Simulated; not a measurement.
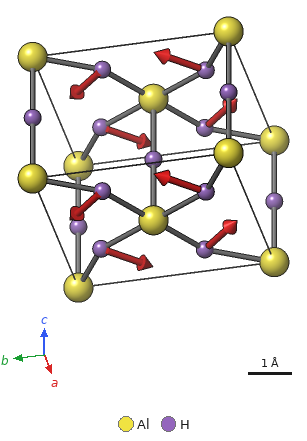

One vibrational mode of crystalline AlH$_{3}$ (a generated structure) at the zone centre. The red arrows are the displacements of the atoms (eigenvector over the root of the mass), of arbitrary overall length and sign. Style: ball-and-stick. Shown: the cell of the calculation, from a free direction.

Computed with DFT PBE, scalar-relativistic, plane waves, PAW.

Input
```yaml
crystal:
  lattice:
    - [4.7177620769, 0.0, 0.0]
    - [0.0, 4.7177620769, 0.0]
    - [0.0, 0.0, 3.4306160193]
  atoms:
    - { symbol: Al, position: [0.5, 0.5, 0.0] }
    - { symbol: Al, position: [0.0, 0.0, 0.0] }
    - { symbol: H, position: [0.8112984656, 0.3112984656, 0.0] }
    - { symbol: H, position: [0.6887015344, 0.8112984656, 0.0] }
    - { symbol: H, position: [0.5, 0.5, 0.5] }
    - { symbol: H, position: [0.1887015344, 0.6887015344, 0.0] }
    - { symbol: H, position: [0.3112984656, 0.1887015344, 0.0] }
    - { symbol: H, position: [0.0, 0.0, 0.5] }
basis:
  ecutwfc: 420
kpoints:
  mp_grid: { grid: [6, 6, 8] }
hamiltonian:
  xc: pbe
scf:
  occupations: { method: fixed }
output:
  eigenvalues: true
phonons:
  method: dfpt
  dielectric: true
  rigid_motions: translations
  eigenvectors: true
  qmesh: [2, 2, 2]
  temperatures: { t_max: 1000, t_step: 100 }
  qpath:
    path:
      - [[0.0, 0.0, 0.0], [0.0, 0.5, 0.0], [0.5, 0.5, 0.0], [0.0, 0.0, 0.0], [0.0, 0.0, 0.5], [0.0, 0.5, 0.5], [0.5, 0.5, 0.5], [0.0, 0.0, 0.5]]
      - [[0.0, 0.5, 0.0], [0.0, 0.5, 0.5]]
      - [[0.5, 0.5, 0.0], [0.5, 0.5, 0.5]]
    npoints: 8
```

Command:
```bash
dft run input.yaml --threads 1 --pin off --max-ram 2048MiB --backend cpu --events-out ev --progress --plain --runs-dir out
```

Frequencies are those without the non-analytic (LO–TO) term.

Q: Give the symmetry, activity and frequency of this mode.

A: This is the A₁g mode at 556 cm⁻¹, optical level 4 of 15, counted from below, Raman-active by symmetry. The Al and H (2b) atoms stay at rest; atoms of one kind move against one another, with no net shift of their sublattice; it mainly bends the Al–H bonds.

The PBE phonon run behind this took 4.7 min on one thread of Arm Neoverse V1, with a peak memory of 0.76 GiB. The host was shared, so the time is rough. The program was a development build.
